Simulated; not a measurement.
# Thickness series of a HfN/AlN/HfN junction, part 4 of 6

Wanted: T(E), the conductance and its decay constant for HfN/AlN/HfN. Both electrodes are HfN rock salt(111); the barrier is AlN wurtzite(0001) (whole bilayers). In the first transport cell, after relaxation, the nearest pair of electrode and barrier is Hf–N at 2.46 Å, at a slant, at the lower face and Hf–Al at 3.02 Å, at a slant, at the upper one. All share a net of side 3.203 Å, which strains the lower electrode by +0.0 % and the barrier by +2.3 %, against typed lattice constants near PBE's. The first steps treat the bulk electrodes alone.

PBE DFT, plane waves, PAW files (the session's first sound run).

So far, transmission at the Fermi level (a spin, zone mean): step 4 (the open system: T(E)) 0.00329. Also channels of the lower lead: step 4 1.38.

## 5. Conductance, atomic planes in the barrier 4, gap between the electrodes 7.23 Å

Level of this step: PBE DFT, plane waves, PAW files; ballistic transmission by layer matching between semi-infinite leads.

System of this step: HfN/AlN/HfN. The cell holds 34 atoms: 16 Hf, 16 N and 2 Al. Cell: a = 3.203 Å, b = 3.203 Å, c = 57.873 Å, α = 90.0°, β = 90.0°, γ = 120.0°. Regions: left electrode, 15 atoms (8 Hf and 7 N); barrier, 4 atoms (2 N and 2 Al); right electrode, 15 atoms (8 Hf and 7 N). Vacuum lies along c.

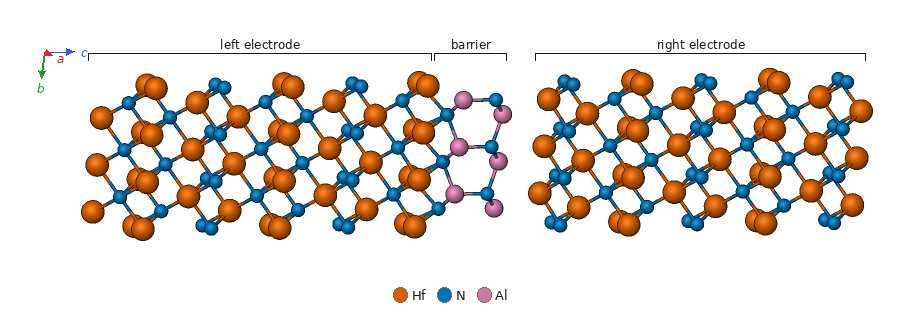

The cell of this step (hafnium orange, nitrogen blue, aluminium pink). 1×3×1 cells are drawn. Some periodic images of atoms are drawn too.

The conductance needs T(E) within ten thermal energies of the Fermi level, on steps under 1.5 kT, and a finer mesh (30×30), since the current can rest on few wavevectors.

Contents of input.yaml:

```yaml
crystal:
  lattice:
    - [3.203, 0.0, 0.0]
    - [-1.6015, 2.7738793683, 0.0]
    - [0.0, 0.0, 57.8729653295]
  atoms:
    - { symbol: Hf, position: [0.33333333, 0.66666667, 0.1209545763] }
    - { symbol: "N", position: [0.66666667, 0.33333333, 0.1437209578] }
    - { symbol: Hf, position: [0.0, 0.0, 0.1664873392] }
    - { symbol: "N", position: [0.33333333, 0.66666667, 0.1892537207] }
    - { symbol: Hf, position: [0.66666667, 0.33333333, 0.2120201022] }
    - { symbol: "N", position: [0.0, 0.0, 0.2347864837] }
    - { symbol: Hf, position: [0.33333333, 0.66666667, 0.2575528651] }
    - { symbol: "N", position: [0.66666667, 0.33333333, 0.2803192466] }
    - { symbol: Hf, position: [0.0, 0.0, 0.3030856281] }
    - { symbol: "N", position: [0.33333333, 0.66666667, 0.3258520096] }
    - { symbol: Hf, position: [0.66666667, 0.33333333, 0.348618391] }
    - { symbol: "N", position: [0.0, 0.0, 0.3713847725] }
    - { symbol: Hf, position: [0.33333333, 0.66666667, 0.394151154] }
    - { symbol: "N", position: [0.66666667, 0.33333333, 0.4169175354] }
    - { symbol: Hf, position: [0.0, 0.0, 0.43778569] }
    - { symbol: "N", position: [0.33333333, 0.66666667, 0.4659424136] }
    - { symbol: Al, position: [0.66666667, 0.33333333, 0.4778343302] }
    - { symbol: "N", position: [0.66666667, 0.33333333, 0.5101848303] }
    - { symbol: Al, position: [0.33333333, 0.66666667, 0.5214190463] }
    - { symbol: Hf, position: [0.66666667, 0.33333333, 0.5627263535] }
    - { symbol: "N", position: [0.0, 0.0, 0.5830824646] }
    - { symbol: Hf, position: [0.33333333, 0.66666667, 0.605848846] }
    - { symbol: "N", position: [0.66666667, 0.33333333, 0.6286152275] }
    - { symbol: Hf, position: [0.0, 0.0, 0.651381609] }
    - { symbol: "N", position: [0.33333333, 0.66666667, 0.6741479904] }
    - { symbol: Hf, position: [0.66666667, 0.33333333, 0.6969143719] }
    - { symbol: "N", position: [0.0, 0.0, 0.7196807534] }
    - { symbol: Hf, position: [0.33333333, 0.66666667, 0.7424471349] }
    - { symbol: "N", position: [0.66666667, 0.33333333, 0.7652135163] }
    - { symbol: Hf, position: [0.0, 0.0, 0.7879798978] }
    - { symbol: "N", position: [0.33333333, 0.66666667, 0.8107462793] }
    - { symbol: Hf, position: [0.66666667, 0.33333333, 0.8335126608] }
    - { symbol: "N", position: [0.0, 0.0, 0.8562790422] }
    - { symbol: Hf, position: [0.33333333, 0.66666667, 0.8790454237] }
kpoints:
  mp_grid: { grid: [12, 12, 1] }
scf:
  occupations: { method: fermi_dirac, width: 0.1 }
  max_iter: 150
hamiltonian:
  xc: pbe
output:
  transmission:
    kmesh: [30, 30]
    e_range: [-0.26, 0.27]
    de: 0.0375
    leads: [[6, 8], [26, 28]]
```

Run with:

```bash
$ dft run input.yaml --threads 4 --pin off --max-ram 12288MiB --backend cpu --events-out ev --progress --plain --runs-dir out
```

Numbers of over 12 decimals in the logs are rounded to 6 here.

The log of the run:

```text
[...]
Crystal: 34 atoms, lattice volume = 514.186 Å³
Basis set: ecut = 420 eV, 10177 PW (Γ)
Bands: 302, of which v1, the nominal top of the filled ones, is band 251 counted from 1 (250 counted from 0)
Symmetry: 6 space group operations
[...]
k-points: 19 of 144 (time reversal used)
[...]
SCF iter   1: F=—  HF=-258811.393940 eV  |F-HF|=—  |Δ(HF+E_count)|=         —  Δρ=1.69e-2  dr2=5.62e2  ethr=1.77e-3  ⟨swp⟩=6.6  Hψ=21228  notcnv=0  defer=210
[...]
SCF iter  10: F=-258809.735446 eV  HF=-258809.735447 eV  |F-HF|=5.51e-8  |Δ(HF+E_count)|=   4.98e-8  Δρ=2.75e-6  dr2=5.92e-8  ethr=1.99e-11  ⟨swp⟩=16.5  Hψ=29754  notcnv=0
SCF 1 converged in 10 iterations: F = -258809.735446 eV  dr2 = 5.92e-8
[...]
transmission: 341 of 3367 steps passed
transmission: 674 of 3367 steps passed
[...]
transmission: 3367 of 3367 steps passed
SCF converged after 10 iterations
Free energy (F): -258809.735446 eV
[...]
Internal energy: -258809.310784 eV  (E = F + TS)
E sigma→0 (E₀):  -258809.523115 eV
Entropy (-TS):   -0.424663 eV (-12.490 meV/atom)
Fermi energy:    16.755067 eV
[...]
--- Band table (eV; the first three rows and the last of 19) ---
  k-point 0: bands = [... 247 lower, 16.5174, 16.5174, 16.5522, 16.6078, 16.7301, 16.7522, 16.7522, 16.8170, ... 47 higher]
  k-point 1: bands = [... 247 lower, 16.5405, 16.6266, 16.6634, 16.6892, 16.7151, 16.7176, 16.8607, 16.9477, ... 47 higher]
  k-point 2: bands = [... 247 lower, 16.1488, 16.2232, 16.6914, 16.7779, 16.9238, 17.1057, 17.1518, 17.2068, ... 47 higher]
  k-point 18: bands = [... 247 lower, 17.3129, 17.3509, 17.3702, 17.4293, 17.5112, 17.5629, 17.5701, 17.6561, ... 47 higher]
--- Transmission ---
  basis      : 85 plane waves across, 37 finite elements along
  points     : 91, standing for a mesh of 30 x 30
  filling    : by the input's occupations and mesh, since the crystals that have channels conduct as metals do. If one of these is a semiconductor, that mesh has misplaced its level
[...]
filled         : 18.7 meV under the level at which it is neutral
    channels       : 1.346667e0 a spin
    conductance    : 1.1820e15 S/m² at 300 K; may be off by some 0.0 % by where its bands' edges are placed, 2.5 % from the k-mesh, 0.6 % from the distance to neutral
    slowest decay  : 0.0143 /Å at (0.3333, 0.3000)
[...]
filled         : 2.5 meV under the level at which it is neutral
    channels       : 1.360000e0 a spin
[...]
slowest decay  : 0.0373 /Å at (0.3000, 0.3000)
  junction   : crystal 0 to crystal 1, 17.39 to 40.19 Å
    transmission   : 6.104107e-2 a spin
    conductance    : 5.6585e13 S/m² at 300 K (5.7957e13 on every other point, 5.6254e13 on every other energy)
    error estimate : 0.6 % from the energy spacing and 0.6 % from band edges of the leads and from resonances (wavevectors taken as independent; lower de), 18.7 % from the k-mesh, 63.2 % from the steps of its leads' Hamiltonians or their offsets (lay more layers), 6.5 % from the distance to neutral
    resistance     : 1.6829e-2 Ω µm² beyond half of each lead's own
```

Run time: 4.1 min. Hardware: 4 threads of Arm Neoverse V2, shared host; peak memory 4.2 GiB; 16 min of CPU time.

Numbers from this step:

| Property | Result |
| --- | --- |
| free energy | -258809.7354 eV |
| Fermi energy | 16.76 eV |
| transmission at the Fermi level (a spin, zone mean) | 0.06104 |
| channels of the lower lead | 1.347 |
| channels of the upper lead | 1.36 |
| potential step in the lower lead | 29.5 meV |
| ballistic conductance of the lower lead | 1.18e15 S/m² |
| potential step in the upper lead | 19.5 meV |
| ballistic conductance of the upper lead | 1.19e15 S/m² |
| junction conductance | 5.66e13 S/m² |
| error estimates by source, in the log's order | 0.6, 0.6, 18.7, 63.2, 6.5 % |
| resistance-area product beyond the leads | 0.01683 Ω um² |

One spin. Table of transmission, zone mean by energy, zero at the Fermi level:

```tsv
energy (eV)	transmission, zone mean
-0.260	0.0439
-0.223	0.0418
-0.185	0.0427
-0.147	0.0418
-0.110	0.0681
-0.072	0.0653
-0.035	0.0510
0.003	0.0610
0.040	0.0734
0.077	0.0917
0.115	0.0877
0.152	0.0893
0.190	0.0908
0.228	0.0975
0.265	0.105
```

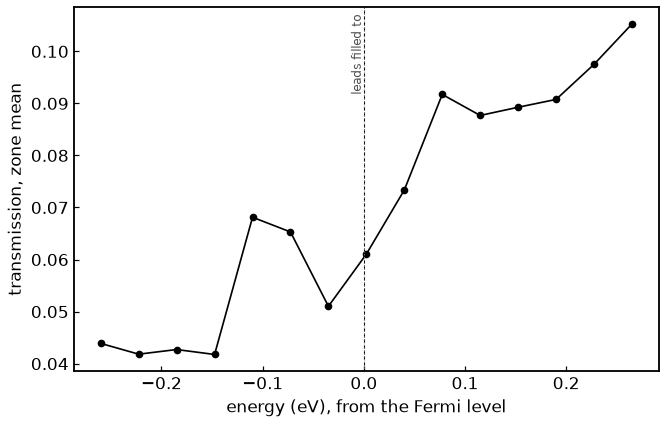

Transmission, zone mean, plotted against energy.

One spin. The open channels, zone mean by energy, zero at the Fermi level:

```tsv
energy (eV)	lower lead	upper lead
-0.260	1.22	1.23
-0.223	1.23	1.25
-0.185	1.28	1.28
-0.147	1.29	1.29
-0.110	1.3	1.3
-0.072	1.31	1.31
-0.035	1.36	1.37
0.003	1.35	1.36
0.040	1.37	1.38
0.077	1.39	1.41
0.115	1.42	1.42
0.152	1.43	1.45
0.190	1.43	1.44
0.228	1.45	1.45
0.265	1.47	1.47
```

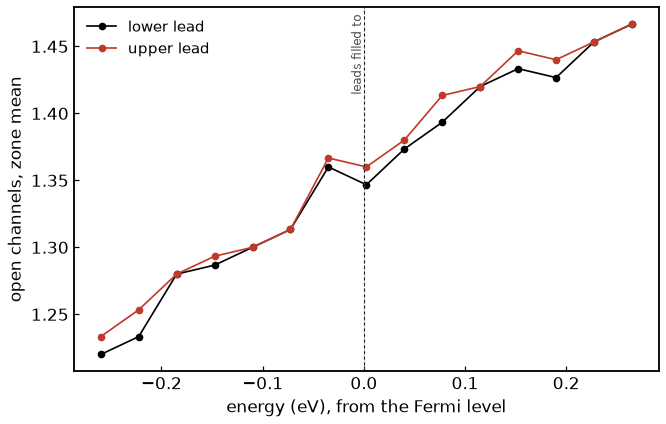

Open channels, zone mean against energy.

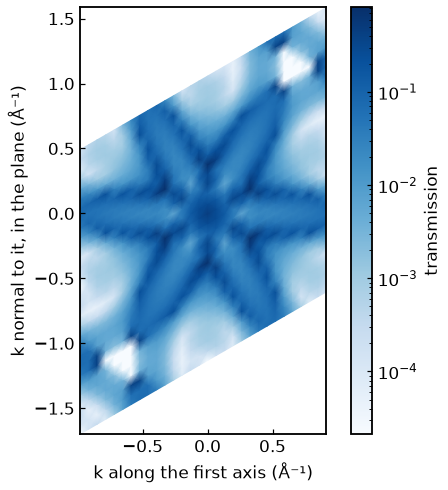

Transmission over k1 and k2. At 0.0025 eV from the Fermi level; zeros and values more than six decades under the largest are shown at that floor.

G = 5.7e13 S/m² (1/G = 0.0177 Ω µm²). The largest error estimate is 63 %, from the leads' potential steps. In the worse lead the potential repeats within 30 meV, which the program flags as too much for a lead, so G carries that doubt. By hand, Landauer's formula with T at one energy: G = (e²/h) ΣT / A = 3.874e-5 S × 0.122 / 8.885 Å² = 5.3e13 S/m², with T summed over both spins. The printed value averages T over the Fermi window and is 1.1 times this.

## 6. Conductance, 38 atoms

System of this step: HfN/AlN/HfN. The cell holds 38 atoms: 16 Hf, 18 N and 4 Al. Its edges and angles: a = 3.203 Å, b = 3.203 Å, c = 62.880 Å, α = 90.0°, β = 90.0°, γ = 120.0°. Regions: left electrode, 15 atoms (8 Hf and 7 N); barrier, 8 atoms (4 N and 4 Al); right electrode, 15 atoms (8 Hf and 7 N). Vacuum lies along c.

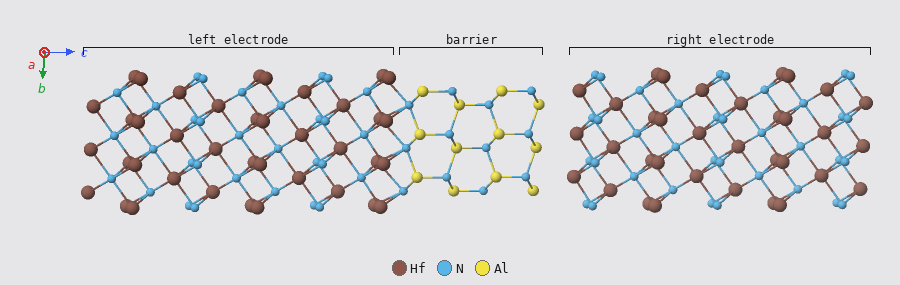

The cell of this step (hafnium brown, nitrogen blue, aluminium yellow). 1×3×1 cells are drawn. Some periodic images of atoms are drawn too.

Barrier layers are added or taken out in the middle, and the relaxed faces stay.

Contents of input.yaml:

```yaml
crystal:
  lattice:
    - [3.203, 0.0, 0.0]
    - [-1.6015, 2.7738793683, 0.0]
    - [0.0, 0.0, 62.8797338072]
  atoms:
    - { symbol: Hf, position: [0.33333333, 0.66666667, 0.1113236265] }
    - { symbol: "N", position: [0.66666667, 0.33333333, 0.1322772458] }
    - { symbol: Hf, position: [0.0, 0.0, 0.1532308651] }
    - { symbol: "N", position: [0.33333333, 0.66666667, 0.1741844845] }
    - { symbol: Hf, position: [0.66666667, 0.33333333, 0.1951381038] }
    - { symbol: "N", position: [0.0, 0.0, 0.2160917231] }
    - { symbol: Hf, position: [0.33333333, 0.66666667, 0.2370453425] }
    - { symbol: "N", position: [0.66666667, 0.33333333, 0.2579989618] }
    - { symbol: Hf, position: [0.0, 0.0, 0.2789525811] }
    - { symbol: "N", position: [0.33333333, 0.66666667, 0.2999062004] }
    - { symbol: Hf, position: [0.66666667, 0.33333333, 0.3208598198] }
    - { symbol: "N", position: [0.0, 0.0, 0.3418134391] }
    - { symbol: Hf, position: [0.33333333, 0.66666667, 0.3627670584] }
    - { symbol: "N", position: [0.66666667, 0.33333333, 0.3837206778] }
    - { symbol: Hf, position: [0.0, 0.0, 0.4029272156] }
    - { symbol: "N", position: [0.33333333, 0.66666667, 0.4288419736] }
    - { symbol: Al, position: [0.66666667, 0.33333333, 0.4397870021] }
    - { symbol: "N", position: [0.66666667, 0.33333333, 0.4695616093] }
    - { symbol: Al, position: [0.33333333, 0.66666667, 0.4794225626] }
    - { symbol: "N", position: [0.33333333, 0.66666667, 0.5093436536] }
    - { symbol: Al, position: [0.66666667, 0.33333333, 0.5193159127] }
    - { symbol: "N", position: [0.66666667, 0.33333333, 0.549186127] }
    - { symbol: Al, position: [0.33333333, 0.66666667, 0.5595258239] }
    - { symbol: Hf, position: [0.66666667, 0.33333333, 0.5975440567] }
    - { symbol: "N", position: [0.0, 0.0, 0.6162793222] }
    - { symbol: Hf, position: [0.33333333, 0.66666667, 0.6372329416] }
    - { symbol: "N", position: [0.66666667, 0.33333333, 0.6581865609] }
    - { symbol: Hf, position: [0.0, 0.0, 0.6791401802] }
    - { symbol: "N", position: [0.33333333, 0.66666667, 0.7000937996] }
    - { symbol: Hf, position: [0.66666667, 0.33333333, 0.7210474189] }
    - { symbol: "N", position: [0.0, 0.0, 0.7420010382] }
    - { symbol: Hf, position: [0.33333333, 0.66666667, 0.7629546575] }
    - { symbol: "N", position: [0.66666667, 0.33333333, 0.7839082769] }
    - { symbol: Hf, position: [0.0, 0.0, 0.8048618962] }
    - { symbol: "N", position: [0.33333333, 0.66666667, 0.8258155155] }
    - { symbol: Hf, position: [0.66666667, 0.33333333, 0.8467691349] }
    - { symbol: "N", position: [0.0, 0.0, 0.8677227542] }
    - { symbol: Hf, position: [0.33333333, 0.66666667, 0.8886763735] }
kpoints:
  mp_grid: { grid: [12, 12, 1] }
scf:
  occupations: { method: fermi_dirac, width: 0.1 }
  max_iter: 150
hamiltonian:
  xc: pbe
output:
  transmission:
    kmesh: [30, 30]
    e_range: [-0.26, 0.27]
    de: 0.0375
    leads: [[6, 8], [30, 32]]
```

The log of the run:

```text
[...]
Crystal: 38 atoms, lattice volume = 558.670 Å³
Basis set: ecut = 420 eV, 11083 PW (Γ)
Bands: 311, of which v1, the nominal top of the filled ones, is band 259 counted from 1 (258 counted from 0)
Symmetry: 6 space group operations
[...]
k-points: 19 of 144 (time reversal used)
[...]
SCF iter   1: F=—  HF=-260659.402976 eV  |F-HF|=—  |Δ(HF+E_count)|=         —  Δρ=1.45e-2  dr2=5.42e2  ethr=1.77e-3  ⟨swp⟩=6.9  Hψ=22355  notcnv=0  defer=252
[...]
SCF iter  11: F=-260658.073571 eV  HF=-260658.073571 eV  |F-HF|=1.57e-8  |Δ(HF+E_count)|=   2.03e-8  Δρ=1.58e-6  dr2=2.42e-8  ethr=1.93e-11  ⟨swp⟩=3.8  Hψ=14025  notcnv=0
SCF 1 converged in 11 iterations: F = -260658.073571 eV  dr2 = 2.42e-8
[...]
transmission: 395 of 3913 steps passed
transmission: 790 of 3913 steps passed
[...]
transmission: 3913 of 3913 steps passed
SCF converged after 11 iterations
Free energy (F): -260658.073571 eV
[...]
Internal energy: -260657.651541 eV  (E = F + TS)
E sigma→0 (E₀):  -260657.862556 eV
Entropy (-TS):   -0.422029 eV (-11.106 meV/atom)
Fermi energy:    16.196643 eV
[...]
--- Band table (eV; the first three rows and the last of 19) ---
  k-point 0: bands = [... 255 lower, 15.9598, 15.9598, 15.9642, 16.0539, 16.0901, 16.1913, 16.1913, 16.2602, ... 48 higher]
  k-point 1: bands = [... 255 lower, 15.9688, 16.0745, 16.0980, 16.1285, 16.1601, 16.1678, 16.2883, 16.3866, ... 48 higher]
  k-point 2: bands = [... 255 lower, 15.5846, 15.6732, 16.1344, 16.2334, 16.3436, 16.5588, 16.6057, 16.6374, ... 48 higher]
  k-point 18: bands = [... 255 lower, 16.7426, 16.7892, 16.8138, 16.8722, 16.9548, 17.0038, 17.0061, 17.0951, ... 48 higher]
--- Transmission ---
  basis      : 85 plane waves across, 43 finite elements along
  points     : 91, standing for a mesh of 30 x 30
[...]
filled         : 19.3 meV under the level at which it is neutral
    channels       : 1.346667e0 a spin
[...]
slowest decay  : 0.0172 /Å at (0.3333, 0.3000)
[...]
filled         : 3.7 meV under the level at which it is neutral
    channels       : 1.360000e0 a spin
[...]
slowest decay  : 0.0397 /Å at (0.3000, 0.3000)
  junction   : crystal 0 to crystal 1, 17.39 to 45.19 Å
    transmission   : 3.858446e-3 a spin
[...]
resistance     : 2.5909e-1 Ω µm² beyond half of each lead's own
```

Wall time 4.9 min (4 threads); peak memory 4.7 GiB.

Numbers from this step:

```yaml
free_energy: -260658.0736 eV
fermi_energy: 16.20 eV
transmission_at_the_fermi_level_a_spin_zone_mean: 0.003858
potential_step_in_the_lower_lead: 28.3 meV
potential_step_in_the_upper_lead: 19.2 meV
junction_conductance: 3.85e12 S/m²
error_estimates_by_source_in_the_log_s_order: 0, 0.8, 48.1, 52.5, 7.7 %
resistance_area_product_beyond_the_leads: 0.2591 Ω um²
```

One spin. Transmission, zone mean against energy, zero at the Fermi level:

```tsv
energy (eV)	transmission, zone mean
-0.260	0.00192
-0.223	0.00195
-0.185	0.00234
-0.147	0.00226
-0.110	0.00363
-0.072	0.00410
-0.035	0.00376
0.003	0.00386
0.040	0.00769
0.077	0.00540
0.115	0.00585
0.152	0.00650
0.190	0.00691
0.228	0.00750
0.265	0.00714
```

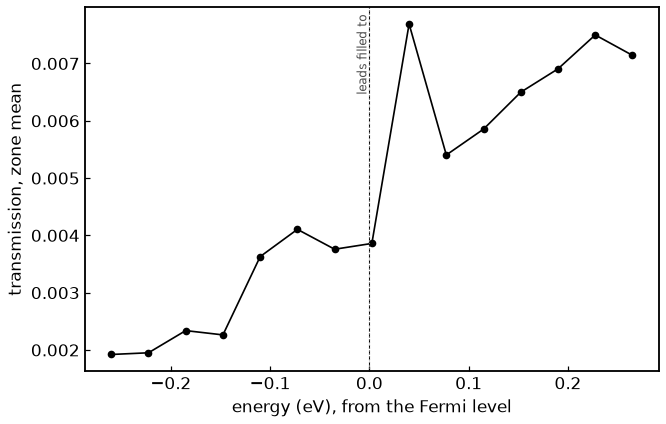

Transmission, zone mean, plotted against energy.

One spin. Open channels, zone mean against energy, zero at the Fermi level:

```tsv
energy (eV)	lower lead	upper lead
-0.260	1.22	1.23
-0.223	1.23	1.25
-0.185	1.28	1.28
-0.147	1.29	1.3
-0.110	1.29	1.3
-0.072	1.3	1.31
-0.035	1.35	1.37
0.003	1.35	1.36
0.040	1.37	1.38
0.077	1.39	1.41
0.115	1.42	1.42
0.152	1.43	1.45
0.190	1.43	1.44
0.228	1.45	1.45
0.265	1.47	1.47
```

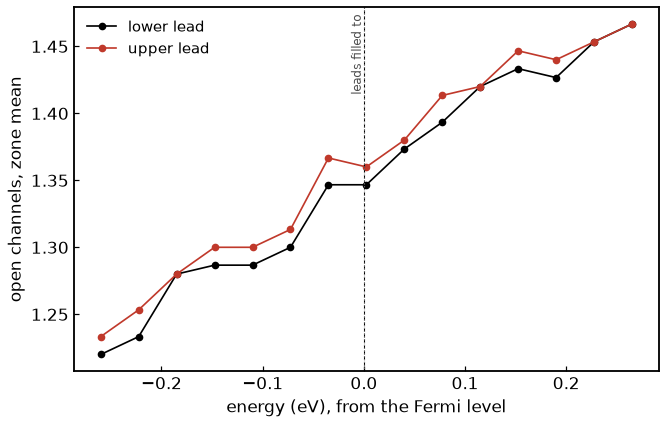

Open channels, zone mean, plotted against energy.

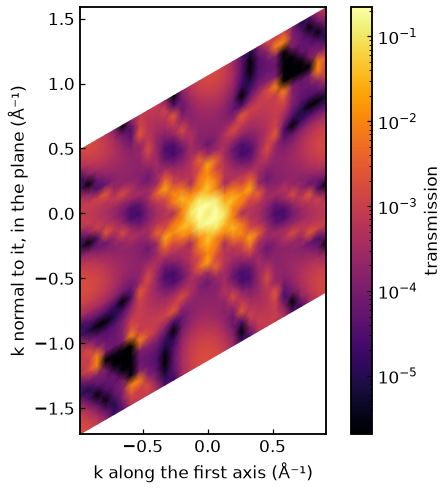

Transmission over k1 and k2. At 0.0025 eV from the Fermi level; zeros and values more than six decades under the largest are shown at that floor.

G = 3.8e12 S/m² (1/G = 0.260 Ω µm²), 0.068 times the step before of this kind. The largest error estimate is 52 %, from the leads' potential steps. In the worse lead the potential repeats within 28 meV, which the program flags as too much for a lead, so G carries that doubt.

[end of part 4 of 6]

[Logs are printed without paths, hosts, clocks, repeated set-up lines and the standing remarks that a program may print on its own settings, such as how far it seeks lower states.]

[Hosts, paths, dates, database ids (printed as entryN), source tags and the programs' standing remarks are cut or masked in the printed files.]
